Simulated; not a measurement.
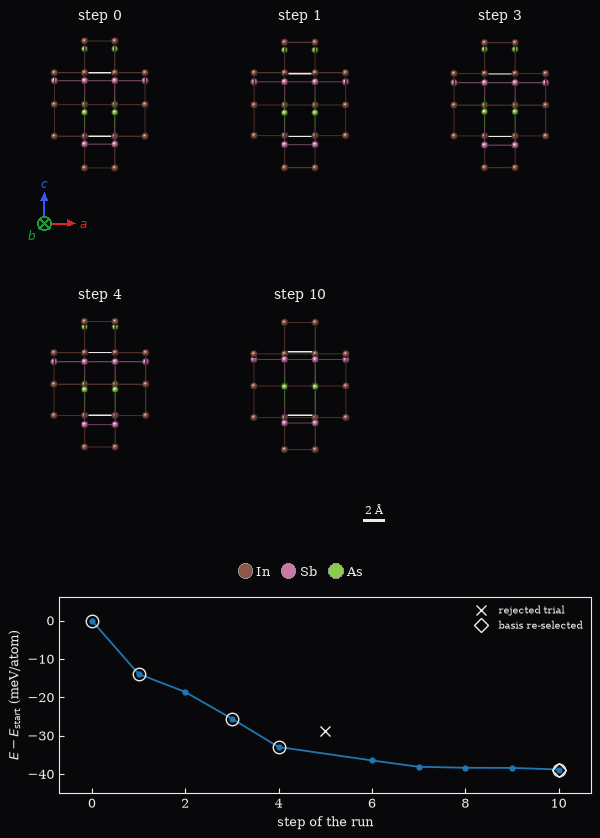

Frames of a relaxation of a crystal of In$_{2}$SbAs (a generated structure, set up in Pmm2), marked on the history of the run. A ball-and-stick model of the cell of the calculation, seen along the b axis.

All numbers below come from DFT PBE, scalar-relativistic, plane waves, PAW.

Input
```yaml
crystal:
  lattice:
    - [2.96118249, 0.0, 0.0]
    - [0.0, 5.69918596, 0.0]
    - [0.0, 0.0, 6.22061373]
  atoms:
    - { symbol: In, position: [0.0, 0.0, 0.0] }
    - { symbol: In, position: [0.0, 0.0, 0.5] }
    - { symbol: Sb, position: [0.0, 0.5, 0.875] }
    - { symbol: As, position: [0.0, 0.5, 0.375] }
basis:
  ecutwfc: 420
kpoints:
  mp_grid: { grid: [16, 8, 8] }
hamiltonian:
  xc: pbe
scf:
  occupations: { method: gaussian, width: 0.1 }
output:
  forces: true
  stress: true
  eigenvalues: true
relax:
  adjacent_minimum: "off"
  f_tol: 0.01
  max_steps: 80
  cell: { stress_tol: 0.05 }
```

Launched with:
```bash
dft run input.yaml --threads 1 --pin off --max-ram 2560MiB --backend cpu --events-out ev --progress --plain --runs-dir out
```

> Describe the path.

Over 8 accepted moves (10 points after the start) the energy falls by 38.8 meV per atom. Largest force component: 0.26 eV/Å at the start, 0.0058 eV/Å at the end. The pressure goes from 1.01 to 0.00 GPa. The line search rejected the trial step at point 5 of the run, counted from 0. At 1 point the geometry stayed and the basis and grid were re-selected for the new cell (energy shift of 0.4 meV per atom at most each time). The largest move relative to the cell is that of As4, 0.46 Å along +c. By element the largest moves are As 0.46 Å, In 0.25 Å, Sb 0.01 Å. The drawn cell changes as follows: a 2.961 → 3.004 Å (+1.4 %), b 5.699 → 6.031 Å (+5.8 %), c 6.221 → 6.229 Å (+0.1 %); the volume changes by +7.5 %. Some distances before and after: Sb3–As4 3.110 → 3.562 Å, Sb3–As4 (another image) 3.110 → 2.667 Å, In1–Sb3 2.954 → 3.064 Å, In2–As4 2.954 → 3.016 Å. Bond angles that change, for instance: In2–As4–In2 149.5° → 177.5°, As4–In2–As4 149.5° → 177.5°, In2–As4–Sb3 74.7° → 88.7°. The space group stays Pmm2 (No. 25). Cost: 31 min on 1 thread of Intel(R) Xeon(R) Processor @ 2.50GHz (Skylake/Cascade Lake), on a shared host, peak memory 0.92 GiB. Energy changes below include the shifts from bases selected anew. From step 0 to 1: In1 moves most (0.07 Å), volume +2.4 %, energy −13.9 meV per atom. From step 1 to 3: As4 moves most (0.11 Å), volume +1.0 %, energy −11.7 meV per atom. From step 3 to 4: As4 moves most (0.10 Å), volume +1.0 %, energy −7.4 meV per atom. From step 4 to 10: As4 moves most (0.25 Å), volume +2.8 %, energy −5.9 meV per atom.
